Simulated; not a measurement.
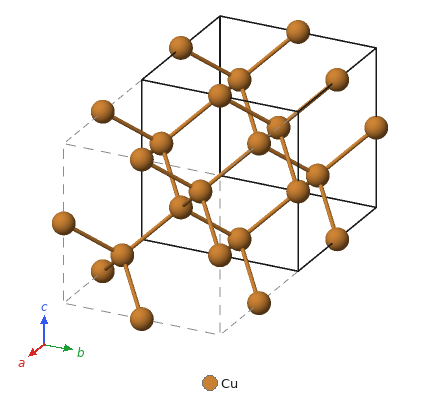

Cu (Fd-3m, No. 227): coordinates from a relaxation with the program, DFT, RPBE, plane waves (420 eV) with PAW, scalar-relativistic; the starting structure was generated, so it need not be a known form of this composition.

Space group Fd-3m:1 (No. 227). a = 5.445 Å, b = 5.445 Å, c = 5.445 Å, α = 90.00°, β = 90.00°, γ = 90.00°
| atom | site | symmetry | x | y | z |
| --- | --- | --- | --- | --- | --- |
| Cu | 8b | -43m | 0.2500 | 0.2500 | 0.7500 |

**What will a dark-field STEM-like image along [211] show? The image is simulated as a sum over atoms of Z^1.7, blurred by a 0.50 Å probe (no channelling). The probe carries 15 % of its weight in a tail 2.5 times as wide. Shot noise was added.**

The columns repeat on a rectangular net of 1.93 × 3.14 Å (plane group p2mm). All columns are alike (Cu). The shortest distance between visible columns is 0.79 Å in projection. Along the beam the structure repeats every 6.67 Å (by the cell; the image doesn't show it).

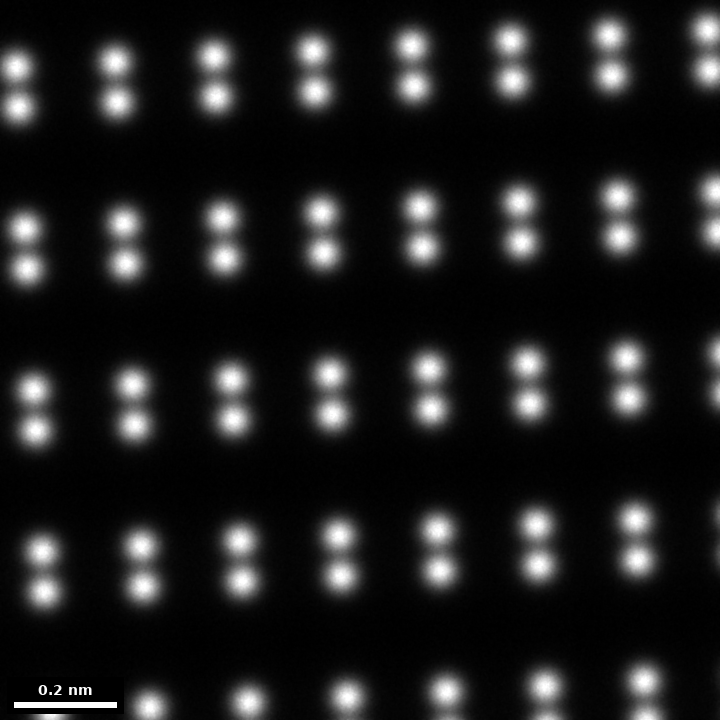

The simulated image.

The RPBE relaxation behind this (2 atoms in its input) took 10 s on 2 threads of Intel Xeon Platinum 8375C (Ice Lake). The command was `dft run input.yaml --threads 2 --pin off --max-ram 5120MiB --backend cpu --events-out ev --progress --plain --runs-dir out`. The host was shared, so the time is rough. The program was a development build.
